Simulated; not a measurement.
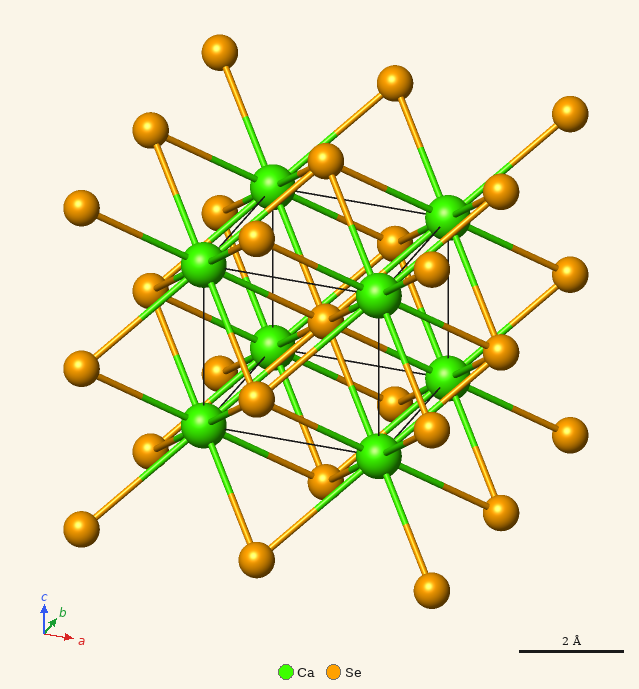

A ball-and-stick rendering, viewed from a general direction. The simulation cell is drawn as a box. A few atoms beyond the faces are included.

This input was run:
```yaml
crystal:
  lattice:
    - [3.6347849189, 0.0, 0.0]
    - [0.0, 3.6347849189, 0.0]
    - [0.0, 0.0, 3.4584978503]
  atoms:
    - { symbol: Ca, position: [0.0, 0.0, 0.0] }
    - { symbol: Se, position: [0.5, 0.5, 0.5] }
kpoints:
  mp_grid: { grid: [6, 6, 6] }
  band_path:
    path: [[0.0, 0.0, 0.0], [0.0, 0.5, 0.0], [0.5, 0.5, 0.0], [0.5, 0.5, 0.5]]
    npoints: 1
hamiltonian:
  xc: hse06
scf:
  occupations: { method: fixed }
  n_extra_bands: 4
output:
  forces: true
  stress: true
  eigenvalues: true
```

Level of theory and settings: unnamed code, DFT, HSE06, plane waves, PAW, an energy cutoff of 420 eV, a 6×6×6 k-point grid, no spin polarisation.

**What does the calculation say: metal or gapped?**

A semiconductor at this level, with a gap of 0.93 eV, direct.

**State the hydrostatic pressure.**

The computed pressure is 3.2 GPa (compressed: it would expand). The stress isn't hydrostatic: its largest component is 9.3 GPa in size.

The structure was taken from a structure type filled with these elements by a generator (whether the compound takes this form wasn't checked). The cell was then strained or its atoms displaced on purpose. The program was used for an electronic-structure calculation on it.

The HSE06 single point behind this (2 atoms in its input) took 39 s of wall time on 4 threads (processor not recorded). The program was a development build.
